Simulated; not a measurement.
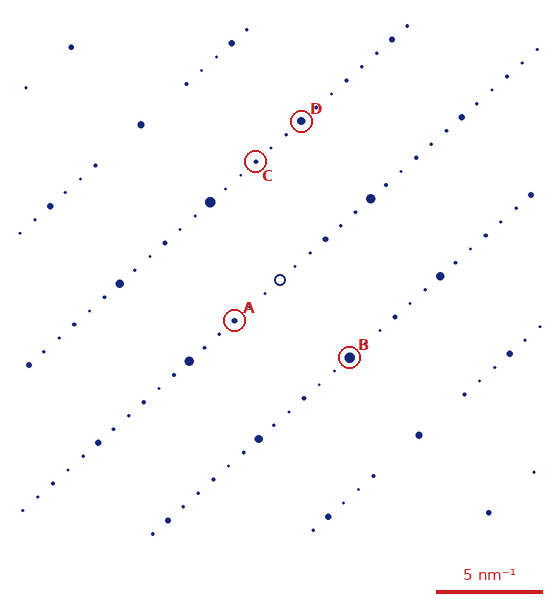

Computed electron diffraction pattern, 200 kV, single scattering only, B = 0.3 Å². The zone axis points towards the electron source and the pattern is seen from the source side.

The sample is SnAs, space group P6_3/mmc (No. 194), a = 4.05 Å, c = 20.76 Å (hexagonal axes). Structure: the end point of a relaxation with DFT PBE, scalar-relativistic, plane waves, PAW; the starting structure was generated, so it need not be a known form of this composition.

Spot A is indexed 0 0 -6 and spot B -1 2 0.

Give hkl for C, D.

Answer. C = −A − B = 1 -2 6 (d = 1.747 Å). D = −2A − B = 1 -2 12 (d = 1.315 Å).

Which zone axis is this?

Answer. The cross product of A and B is parallel to [210]; every spot obeys hu + kv + lw = 0.

Time and hardware: the PBE cell relaxation behind this (12 atoms in its input) took 2.4 min of wall time on one thread of AMD EPYC 9R45 (Zen 5), with a peak memory of 1.2 GiB. The host was shared, and the program was a development build.
